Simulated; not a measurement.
**Field-gradient calculation, with input and output: LuP3O9 (part 2 of 2)**

LuP3O9 (26 atoms in the cell); DFT, PBE, plane waves, PAW, Ueff = 30 eV on Lu f, no spin polarisation; cutoff 420 eV, 4×4×3 k-mesh, Fermi–Dirac smearing of 0.02 eV. Some settings of this run were made unusual or wrong on purpose.

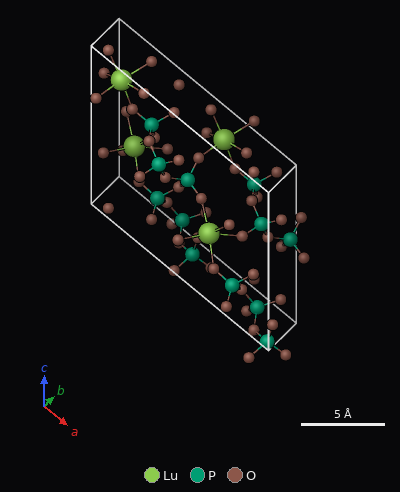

*The structure (ball-and-stick view of the cell 2 times as large as that of the calculation, set on its symmetry axes, seen slightly off an axis; bonded neighbours outside the cell are drawn too).*

## Output, continued
```
--- PAW observables at the nuclei: V_zz in 10²¹ V/m², potentials from the cell's mean, atoms counted from 1 ---
  atom   1  Lu V_zz =    -6.738442   η = 0.7218   by run symmetry: allowed   C_q = -568.6425 MHz
            electrostatic potential = -13861.790845 V   contact ρ = 6964800.339449 e/Å³
  atom   2  Lu V_zz =    -6.738442   η = 0.7218   by run symmetry: allowed   C_q = -568.6425 MHz
            electrostatic potential = -13861.790845 V   contact ρ = 6964800.339449 e/Å³
  atom   3  P  V_zz =    -6.547249   η = 0.7231   by run symmetry: allowed
            electrostatic potential = -1487.619584 V   contact ρ = 16007.317726 e/Å³
  atom   4  P  V_zz =    -6.600722   η = 0.5943   by run symmetry: allowed
            electrostatic potential = -1487.556016 V   contact ρ = 16007.293606 e/Å³
  atom   5  P  V_zz =    -6.600722   η = 0.5943   by run symmetry: allowed
            electrostatic potential = -1487.556016 V   contact ρ = 16007.293606 e/Å³
  atom   6  P  V_zz =    -6.365493   η = 0.5601   by run symmetry: allowed
            electrostatic potential = -1487.650091 V   contact ρ = 16007.337476 e/Å³
  atom   7  P  V_zz =    -6.547249   η = 0.7231   by run symmetry: allowed
            electrostatic potential = -1487.619584 V   contact ρ = 16007.317726 e/Å³
  atom   8  P  V_zz =    -6.365493   η = 0.5601   by run symmetry: allowed
            electrostatic potential = -1487.650091 V   contact ρ = 16007.337476 e/Å³
  atom   9  O  V_zz =    +9.243927   η = 0.2693   by run symmetry: allowed   C_q = -5.7176 MHz
            electrostatic potential = -620.066342 V   contact ρ = 2156.262344 e/Å³
  atom  10  O  V_zz =   +13.854530   η = 0.4211   by run symmetry: allowed   C_q = -8.5693 MHz
            electrostatic potential = -618.368270 V   contact ρ = 2155.156007 e/Å³
  atom  11  O  V_zz =   +14.120529   η = 0.3652   by run symmetry: allowed   C_q = -8.7339 MHz
            electrostatic potential = -618.470936 V   contact ρ = 2154.803271 e/Å³
  atom  12  O  V_zz =   +14.547994   η = 0.3759   by run symmetry: allowed   C_q = -8.9982 MHz
            electrostatic potential = -618.443050 V   contact ρ = 2154.531994 e/Å³
  atom  13  O  V_zz =    +9.239988   η = 0.1889   by run symmetry: allowed   C_q = -5.7151 MHz
            electrostatic potential = -620.232163 V   contact ρ = 2156.224735 e/Å³
  atom  14  O  V_zz =    +9.243927   η = 0.2693   by run symmetry: allowed   C_q = -5.7176 MHz
            electrostatic potential = -620.066342 V   contact ρ = 2156.262344 e/Å³
  atom  15  O  V_zz =    +9.149077   η = 0.0134   by run symmetry: allowed   C_q = -5.6589 MHz
            electrostatic potential = -620.060833 V   contact ρ = 2156.158308 e/Å³
  atom  16  O  V_zz =    +9.149077   η = 0.0134   by run symmetry: allowed   C_q = -5.6589 MHz
            electrostatic potential = -620.060833 V   contact ρ = 2156.158308 e/Å³
  atom  17  O  V_zz =    +9.240586   η = 0.0771   by run symmetry: allowed   C_q = -5.7155 MHz
            electrostatic potential = -619.993542 V   contact ρ = 2156.294934 e/Å³
  atom  18  O  V_zz =   +14.120529   η = 0.3652   by run symmetry: allowed   C_q = -8.7339 MHz
            electrostatic potential = -618.470936 V   contact ρ = 2154.803271 e/Å³
  atom  19  O  V_zz =   +13.854530   η = 0.4211   by run symmetry: allowed   C_q = -8.5693 MHz
            electrostatic potential = -618.368270 V   contact ρ = 2155.156007 e/Å³
  atom  20  O  V_zz =    +8.774752   η = 0.1053   by run symmetry: allowed   C_q = -5.4274 MHz
            electrostatic potential = -620.099083 V   contact ρ = 2156.516938 e/Å³
  atom  21  O  V_zz =    +8.968524   η = 0.1499   by run symmetry: allowed   C_q = -5.5472 MHz
            electrostatic potential = -620.161697 V   contact ρ = 2156.402217 e/Å³
  atom  22  O  V_zz =    +9.239988   η = 0.1889   by run symmetry: allowed   C_q = -5.7151 MHz
            electrostatic potential = -620.232163 V   contact ρ = 2156.224735 e/Å³
  atom  23  O  V_zz =    +9.240586   η = 0.0771   by run symmetry: allowed   C_q = -5.7155 MHz
            electrostatic potential = -619.993542 V   contact ρ = 2156.294934 e/Å³
  atom  24  O  V_zz =   +14.547994   η = 0.3759   by run symmetry: allowed   C_q = -8.9982 MHz
            electrostatic potential = -618.443050 V   contact ρ = 2154.531994 e/Å³
  atom  25  O  V_zz =    +8.968524   η = 0.1499   by run symmetry: allowed   C_q = -5.5472 MHz
            electrostatic potential = -620.161697 V   contact ρ = 2156.402217 e/Å³
  atom  26  O  V_zz =    +8.774752   η = 0.1053   by run symmetry: allowed   C_q = -5.4274 MHz
            electrostatic potential = -620.099083 V   contact ρ = 2156.516938 e/Å³
--- Band table (eV; the first three rows and the last of 17) ---
  k-point 0: bands = ["-49.4609", "-49.4609", "-20.4102", "-20.4050", "-20.3925", "-20.3909", "-20.3806", "-20.3672", "-18.1859", "-17.7552", "-17.7293", "-16.7825", "-16.7451", "-15.7368", "-15.6121", "-15.0476", "-14.9342", "-14.7518", "-14.7257", "-14.6328", "-14.2820", "-14.2150", "-14.1395", "-14.1275", "-14.0784", "-14.0661", "-13.0154", "-13.0153", "-13.0103", "-13.0098", "-13.0074", "-13.0053", "-13.0007", "-12.9957", "-12.9822", "-12.9663", "-12.9473", "-12.8928", "-12.8733", "-12.8590", "-7.4537", "-6.9443", "-6.6580", "-5.4078", "-5.2081", "-4.4565", "-3.1844", "-2.4731", "-2.2269", "-2.1606", "-1.9989", "-1.9536", "-1.7787", "-1.5877", "-1.5861", "-1.4509", "-1.2358", "-0.9879", "-0.8021", "-0.4109", "-0.3608", "-0.2591", "-0.1250", "0.0952", "0.1897", "0.3984", "0.5066", "0.5121", "0.6403", "0.8718", "1.1151", "1.1433", "1.1800", "1.3800", "1.4564", "1.6467", "1.8107", "1.8258", "1.8888", "1.9193", "2.0457", "2.1023", "2.1149", "2.2551", "2.4671", "2.5037", "2.6776", "2.7246", "2.7701", "2.8197", "2.9087", "2.9297", "3.1001", "3.2172", "8.9910", "10.3305", "10.5734", "10.6608", "10.7304", "10.8873", "10.9507", "11.1936", "11.2644", "11.3811", "11.7216", "12.0154", "12.0326", "12.1272", "12.2223", "12.2913", "12.4437", "12.5487", "12.6755", "12.9340", "13.0086", "13.1542", "13.2311", "13.5044", "13.6251", "13.7221"]
  k-point 1: bands = ["-49.4609", "-49.4609", "-20.4063", "-20.4027", "-20.3961", "-20.3958", "-20.3774", "-20.3706", "-18.1221", "-17.9613", "-17.4614", "-17.1227", "-16.4011", "-16.0289", "-15.4045", "-15.1982", "-14.8526", "-14.7865", "-14.6877", "-14.6427", "-14.2276", "-14.2019", "-14.1448", "-14.1105", "-14.1093", "-14.0795", "-13.0152", "-13.0152", "-13.0103", "-13.0100", "-13.0082", "-13.0071", "-13.0006", "-12.9991", "-12.9601", "-12.9452", "-12.9263", "-12.9113", "-12.8865", "-12.8749", "-7.4035", "-7.2070", "-6.3033", "-5.8153", "-4.8775", "-4.5894", "-2.9614", "-2.5644", "-2.3728", "-2.3054", "-1.9910", "-1.9165", "-1.7246", "-1.6092", "-1.4504", "-1.3960", "-1.2125", "-1.0954", "-0.6767", "-0.4903", "-0.2583", "-0.1861", "-0.0154", "0.1121", "0.2809", "0.3493", "0.3748", "0.4644", "0.6691", "0.7992", "1.0004", "1.0052", "1.2696", "1.3675", "1.4942", "1.5552", "1.7567", "1.7633", "1.9019", "1.9431", "2.0355", "2.0372", "2.1843", "2.2692", "2.4886", "2.5793", "2.6259", "2.7098", "2.7719", "2.8103", "2.9259", "2.9734", "3.1574", "3.2052", "9.4447", "10.2939", "10.4846", "10.5916", "10.6721", "10.7316", "10.8773", "10.9014", "11.3751", "11.4801", "11.6737", "11.8911", "12.0816", "12.0844", "12.2287", "12.2708", "12.5384", "12.5488", "12.7878", "12.9127", "13.0594", "13.0785", "13.4019", "13.4863", "13.5616", "13.6287"]
  k-point 2: bands = ["-49.4609", "-49.4609", "-20.4077", "-20.4039", "-20.3947", "-20.3934", "-20.3796", "-20.3696", "-18.1557", "-17.7588", "-17.7428", "-16.7824", "-16.7509", "-15.7375", "-15.6700", "-15.0530", "-14.9490", "-14.7416", "-14.6818", "-14.6277", "-14.2534", "-14.1975", "-14.1495", "-14.1181", "-14.0908", "-14.0788", "-13.0154", "-13.0152", "-13.0104", "-13.0099", "-13.0093", "-13.0067", "-12.9998", "-12.9969", "-12.9633", "-12.9482", "-12.9440", "-12.9030", "-12.8794", "-12.8696", "-7.5200", "-6.9622", "-6.6118", "-5.3966", "-5.2465", "-4.4529", "-2.9602", "-2.4917", "-2.2959", "-2.2423", "-2.0200", "-1.9451", "-1.8683", "-1.6882", "-1.5147", "-1.2987", "-1.1631", "-1.0994", "-0.7503", "-0.4057", "-0.3271", "-0.1898", "-0.1198", "0.1386", "0.2704", "0.3316", "0.3886", "0.5044", "0.6351", "0.8755", "1.0002", "1.1315", "1.2959", "1.4277", "1.4611", "1.5760", "1.6501", "1.7232", "1.8353", "1.9996", "2.0667", "2.1160", "2.1793", "2.2826", "2.4072", "2.5051", "2.6097", "2.7774", "2.8165", "2.8352", "2.9104", "2.9349", "3.0825", "3.2087", "9.4731", "10.3438", "10.5313", "10.6551", "10.8008", "10.8199", "10.9180", "11.0364", "11.2659", "11.5150", "11.7919", "11.8739", "12.0115", "12.1313", "12.1690", "12.2764", "12.4376", "12.5115", "12.6936", "12.8460", "12.8993", "13.0706", "13.2619", "13.4476", "13.6054", "13.8286"]
  k-point 16: bands = ["-49.4609", "-49.4609", "-20.4066", "-20.4061", "-20.3965", "-20.3945", "-20.3775", "-20.3716", "-18.0901", "-17.9687", "-17.4551", "-17.1358", "-16.4052", "-16.0569", "-15.4337", "-15.2057", "-14.8818", "-14.7586", "-14.6885", "-14.5980", "-14.2347", "-14.1758", "-14.1449", "-14.1127", "-14.1014", "-14.0858", "-13.0153", "-13.0152", "-13.0101", "-13.0099", "-13.0075", "-13.0072", "-12.9989", "-12.9981", "-12.9476", "-12.9366", "-12.9339", "-12.9115", "-12.8836", "-12.8831", "-7.4510", "-7.2295", "-6.2974", "-5.8090", "-4.9186", "-4.5761", "-2.6915", "-2.6177", "-2.4173", "-2.3453", "-2.1215", "-1.9460", "-1.7854", "-1.7259", "-1.4121", "-1.1694", "-1.0798", "-1.0537", "-0.6250", "-0.5035", "-0.2697", "-0.2524", "0.0483", "0.1015", "0.2249", "0.2513", "0.4420", "0.4710", "0.7122", "0.8145", "1.0688", "1.1280", "1.2635", "1.3265", "1.3882", "1.4650", "1.7303", "1.7933", "1.7980", "1.8270", "2.0374", "2.1049", "2.3207", "2.3523", "2.5122", "2.5562", "2.6648", "2.6729", "2.7321", "2.7935", "2.8427", "2.9264", "3.0743", "3.1694", "10.1160", "10.1937", "10.4427", "10.5452", "10.7236", "10.7811", "10.8323", "10.8942", "11.3095", "11.3379", "11.7067", "11.8095", "12.0246", "12.0469", "12.1715", "12.1747", "12.3789", "12.4612", "12.4992", "12.8174", "12.9830", "13.0585", "13.7031", "13.7206", "13.8345", "13.8431"]
Occupation matrices written to [file]
--- Löwdin populations: 26 sites ---
  site symbol       q [e]
     0     Lu     23.7653
     1     Lu     23.7653
     2      P      2.7900
     3      P      2.7853
     4      P      2.7853
     5      P      2.7883
     6      P      2.7900
     7      P      2.7883
     8      O      6.7455
     9      O      6.7336
    10      O      6.7317
    11      O      6.7349
    12      O      6.7458
    13      O      6.7455
    14      O      6.7415
    15      O      6.7415
    16      O      6.7524
    17      O      6.7317
    18      O      6.7336
    19      O      6.7489
    20      O      6.7415
    21      O      6.7458
    22      O      6.7524
    23      O      6.7349
    24      O      6.7415
    25      O      6.7489
  spilling = 0.012713 (of n_electrons = 188.000000)
```

## File populations.tsv
```
# site	symbol	l	j	q
# orbitals = lowdin
# n_electrons = 188.000000
# spilling = 0.012713
# projection_atom_Lu: [Kr 4d10] 4f14 5s2 5p6 5d1 6s2
# projection_atom_P: [Ne] 3s2 3p3
# projection_atom_O: [He] 2s2 2p4
0	Lu	0_5S	-	1.992062
0	Lu	0_6S	-	0.349652
0	Lu	1_5P	-	5.984720
0	Lu	2_5D	-	1.440073
0	Lu	3_4F	-	13.998818
1	Lu	0_5S	-	1.992062
1	Lu	0_6S	-	0.349652
1	Lu	1_5P	-	5.984720
1	Lu	2_5D	-	1.440073
1	Lu	3_4F	-	13.998818
2	P	0_3S	-	0.779415
2	P	1_3P	-	2.010598
3	P	0_3S	-	0.777788
3	P	1_3P	-	2.007525
4	P	0_3S	-	0.777788
4	P	1_3P	-	2.007525
5	P	0_3S	-	0.776258
5	P	1_3P	-	2.012049
6	P	0_3S	-	0.779415
6	P	1_3P	-	2.010598
7	P	0_3S	-	0.776258
7	P	1_3P	-	2.012049
8	O	0_2S	-	1.676425
8	O	1_2P	-	5.069118
9	O	0_2S	-	1.656252
9	O	1_2P	-	5.077390
10	O	0_2S	-	1.646037
10	O	1_2P	-	5.085656
11	O	0_2S	-	1.640803
11	O	1_2P	-	5.094138
12	O	0_2S	-	1.675301
12	O	1_2P	-	5.070463
13	O	0_2S	-	1.676425
13	O	1_2P	-	5.069118
14	O	0_2S	-	1.673023
14	O	1_2P	-	5.068515
15	O	0_2S	-	1.673023
15	O	1_2P	-	5.068515
16	O	0_2S	-	1.680884
16	O	1_2P	-	5.071529
17	O	0_2S	-	1.646037
17	O	1_2P	-	5.085656
18	O	0_2S	-	1.656252
18	O	1_2P	-	5.077390
19	O	0_2S	-	1.682248
19	O	1_2P	-	5.066681
20	O	0_2S	-	1.678543
20	O	1_2P	-	5.063004
21	O	0_2S	-	1.675301
21	O	1_2P	-	5.070463
22	O	0_2S	-	1.680884
22	O	1_2P	-	5.071529
23	O	0_2S	-	1.640803
23	O	1_2P	-	5.094138
24	O	0_2S	-	1.678543
24	O	1_2P	-	5.063004
25	O	0_2S	-	1.682248
25	O	1_2P	-	5.066681
```

The run behind this (26 atoms in its input) took 19 s of wall time on 4 threads (processor not recorded). Launch command: `dft run input.yaml --threads 4 --pin off --max-ram 8192MiB --backend cpu --events-out ev --progress --plain --runs-dir out`. The program was a development build.
